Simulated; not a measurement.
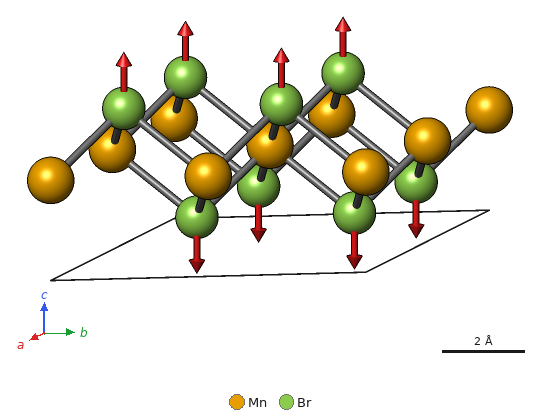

One vibrational mode of a free-standing layer of MnBr2 (a generated structure) at the zone centre. Displacements are drawn as red arrows; their common scale and sign are arbitrary. Style: ball-and-stick. Shown: the 2 × 2 repeat of the cell, outlined in the plane, without the vacuum, slightly off an axis.

All numbers below come from DFT PBE, scalar-relativistic, plane waves, PAW. Settings: plane-wave cutoff 420 eV; k-point mesh 12 × 12 × 1; occupations gaussian; smearing width 0.02 eV; collinear spin.

Frequencies are those without the non-analytic (LO–TO) term.

> What mode is this, and where does it lie in the spectrum?

This is the A₁g mode at 138 cm⁻¹, optical level 3 of 4, counted from below, Raman-active by symmetry. The Mn atoms stay at rest; all motion is along c of the drawn cell; atoms of one kind move against one another, with no net shift of their sublattice.

Timing: the PBE phonon run behind this took 8.9 min on one thread of Intel Xeon Platinum 8223CL (Skylake/Cascade Lake), with a peak memory of 2.1 GiB. The host was shared, and the program was a development build.
